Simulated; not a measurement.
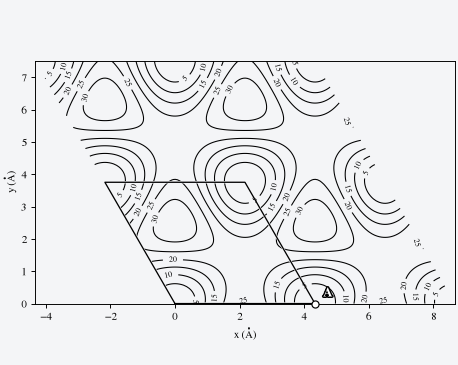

A bilayer of two InAs sheets of the honeycomb type, the upper one turned by 180 degrees about the normal (4 atoms in the cell). The upper layer of a bilayer is slid over the lower one; relaxed at each slide: nothing; the origin of the map has As4 above In1; the distance between the facing planes is held at 4.29 Å. Places are given modulo a cell vector. The map is drawn in real space over the plane of the slide. The scan uses a 9 × 9 grid; 19 points were computed and 62 follow by symmetry. All energies are given in mJ/m² relative to the lowest grid point. At a held distance the lowest stacking need not be the one that binds best once the distance relaxes. All numbers below come from an electronic-structure code, DFT PBE+D3(BJ), scalar-relativistic, plane waves, PAW. Settings: cutoff 420 eV, k-mesh 6×6×1, gaussian smearing 0.05 eV, no spin polarisation.

In the figure: contour lines labelled in mJ/m², the outline of one cell of the 2 × 2 shown, the point A. Between grid points the surface is interpolated.

Find the lowest pass out of the well at A.

Answer. The easiest path leads from the well at (0/9, 0/9) of the cell vectors to its copy one period on. Its highest point lies about 23 mJ/m² above the bottom of the first well on the interpolated surface, at about (0.80, 0.40) of the cell vectors. This is the barrier on the constrained surface; relaxing the other coordinates would change it.

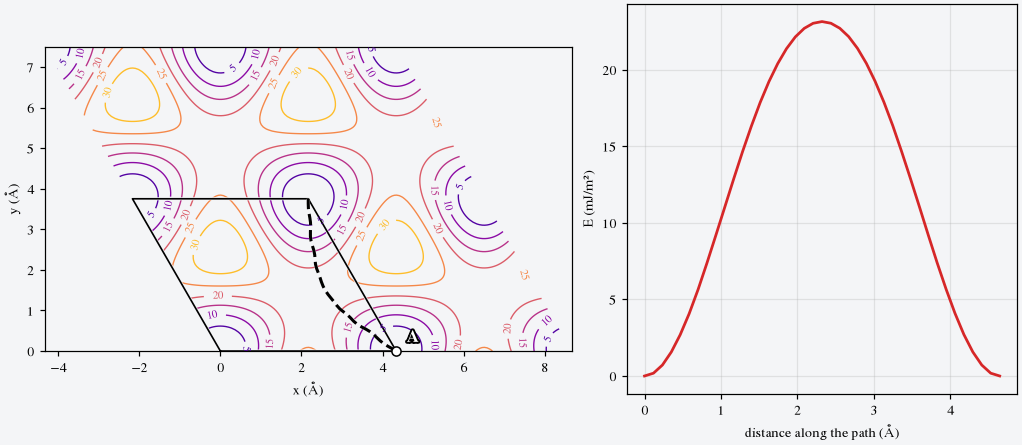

Drawn: contour lines labelled in mJ/m², a line along the lowest path, the outline of one cell of the 2 × 2 shown, the energy along the path at the right. Between grid points the surface is interpolated.

PAW datasets: the set soft_1.

The run behind this (4 atoms in its input) took 4.4 min of wall time on one thread of Arm Neoverse V2. Command: `dft run input.yaml --threads 1 --pin off --max-ram 3072MiB --backend cpu --events-out ev --progress --plain --runs-dir out`. The host was shared, and the program was a development build.
